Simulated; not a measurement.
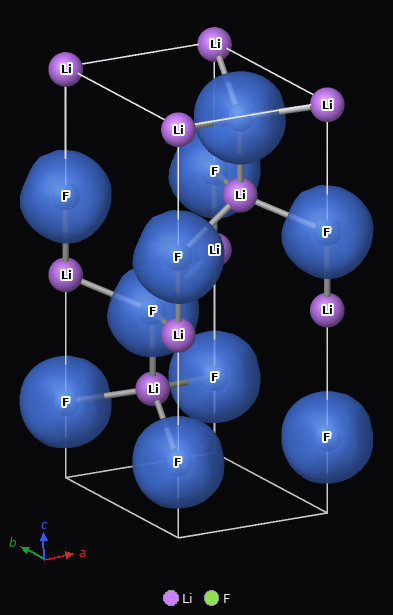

Figure 1: LiF. Isosurface of the electron localisation function at 0.65 (blue), seen at an oblique angle. Only the valence region is drawn (cores and ρ < 0.01 e/Å³ removed). Sticks mark near contacts.

Space group P6₃mc (the run itself found P1); started from the 4H polytype prototype, which need not be the ambient phase; changed on purpose from its base cell (shaken).

Level of theory: DFT, PBEsol, plane waves, PAW.

The calculation's input:

```
crystal:
  lattice:
    - [3.0613013604, -0.0185233361, -0.008859801]
    - [-1.5466923599, 2.6185795547, 0.0139827561]
    - [-0.0284247249, 0.0353895374, 9.9061428034]
  atoms:
    - { symbol: Li, position: [-0.0107270168, -0.0336212642, 0.001044845] }
    - { symbol: Li, position: [0.358860141, 0.6630114185, 0.2433198694] }
    - { symbol: Li, position: [-0.0988682452, -0.0595662318, 0.5067381618] }
    - { symbol: Li, position: [0.6671837962, 0.3582910496, 0.7561682572] }
    - { symbol: F, position: [0.0347880497, 0.0313024538, 0.1835945009] }
    - { symbol: F, position: [0.4433677796, 0.6954978675, 0.4212834892] }
    - { symbol: F, position: [-0.0494906177, 0.0129481043, 0.6712796837] }
    - { symbol: F, position: [0.6407527488, 0.2835769229, 0.9287062783] }
kpoints:
  mp_grid: { grid: [6, 6, 2] }
hamiltonian:
  xc: pbesol
scf:
  occupations: { method: fermi_dirac, width: 0.05 }
relax:
  f_tol: 0.01
  cell: {}
  max_steps: 120
output:
  write_density: true
  write_potential: true
  elf: true
  volumetric_format: npy
```

Run with:

```sh
dft run input.yaml --threads 4 --pin off --max-ram 4608MiB --backend cpu --events-out ev --progress --plain --runs-dir out
```

Below, planes, directions and counts refer to the conventional cell (a = 3.07 Å, b = 3.07 Å, c = 9.84 Å, α = 89.98°, β = 90.01°, γ = 120.06°).

The fields are those of the run's last geometry, not of the input's.

**Where are the electrons localised?**

The ELF exceeds this value in four regions wrapped around F (the valence shell of each), counted in one cell of 8 atoms. Any copies at cell faces, edges or corners count once. Along the contacts the grid gives the following. Li–F (1.86 Å): the ELF peaks at about 0.85 in the valence shell of F, 0.6 Å from its nucleus, and falls to about 0 next to Li; an ionic contact with no shared pair.

**Metal or insulator at this level of theory?**

It is gapped, with a Kohn–Sham gap of 7.7 eV on the k-point mesh, an upper bound to the gap of this method.

Time and hardware: the PBEsol relaxation behind this (8 atoms in its input) needed 20 s of wall time on 4 threads of Arm Neoverse V1, with a peak memory of 0.4 GiB. The host was shared with other jobs. The program was a development build.
